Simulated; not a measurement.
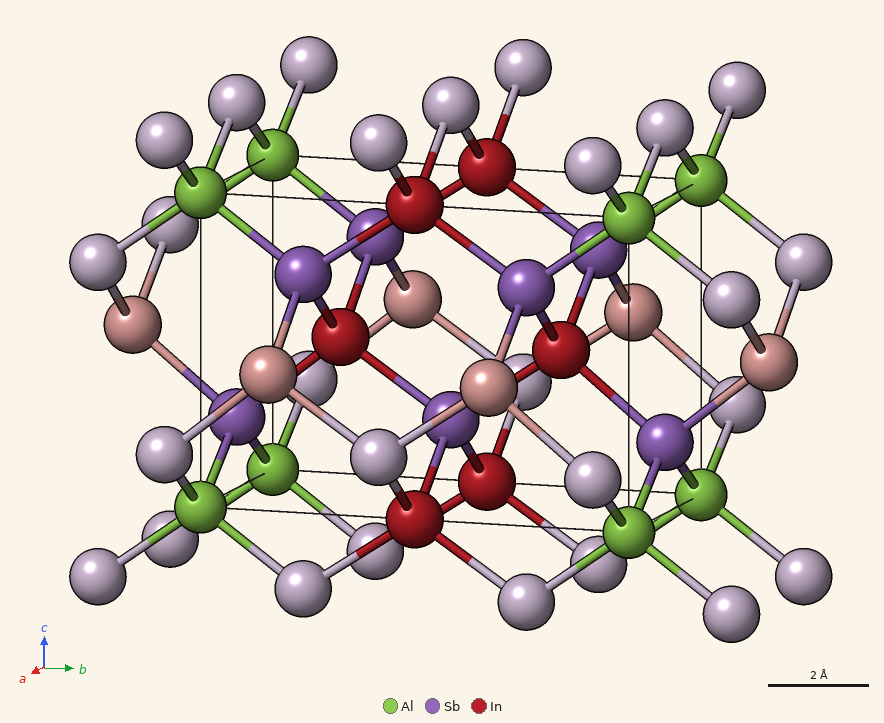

Structure drawing (ball-and-stick), viewed slightly off an axis. The conventional unit cell is drawn as a box. Bonds that leave the box are completed with the atoms at their other ends, in fainter colours.

AlIn₃Sb₄, space group Pmm2 (No. 25), a = 4.567 Å, b = 9.131 Å, c = 6.452 Å, α = 90.00°, β = 90.00°, γ = 90.00°. The model was built from a structure type filled with these elements by a generator (whether the compound takes this form wasn't checked). Earlier steps of the study may have refined or changed the cell and positions. The program was used for an electronic-structure calculation on it.

This one geometry was computed with an electronic-structure code (DFT, plane waves, PAW) at three levels of theory: PBE with spin-orbit coupling, HSE06 and r2SCAN. It was relaxed beforehand with r2SCAN.

Q: Which level gives the highest pressure at this volume, and what does that say about its equilibrium volume?

A: Highest: PBE with spin-orbit coupling (1.4 GPa), which points to the largest equilibrium volume. Lowest, with the smallest volume: HSE06 (-0.2 GPa) and r2SCAN (0.0 GPa). Levels within 0.5 GPa of each other can't be told apart.

Q: How does the band gap change with the level of theory?

A: PBE with spin-orbit coupling: a gap of 0.06 eV, direct; r2SCAN: a gap of 0.47 eV, direct; HSE06: a gap of 0.72 eV, direct.

Q: Collect the results in a table.

A:
| level | cutoff (eV) | k-mesh of the run's cell | gap (eV) | pressure (GPa) |
| --- | --- | --- | --- | --- |
| PBE with spin-orbit coupling | 420 | 6×4×4 | 0.06 | 1.4 |
| HSE06 | 420 | 4×2×2 | 0.72 | -0.2 |
| r2SCAN | 500 | 6×4×4 | 0.47 | 0.0 |

Gaps are taken on the k-mesh or band path of each run.

Cost: 3 timed runs behind this (inputs of 8 atoms) needed 44 s to 3.8 min of wall time each, on 4 threads of Arm Neoverse V1. Among them: r2SCAN single point, 44 s; HSE06 single point, 3.8 min. Launch command: `dft run input.yaml --threads 4 --pin off --max-ram 6451MiB --backend cpu --events-out ev --progress --plain --runs-dir out`. Each time covers all that its run computed. The hosts were shared with other jobs. The program was a development build.
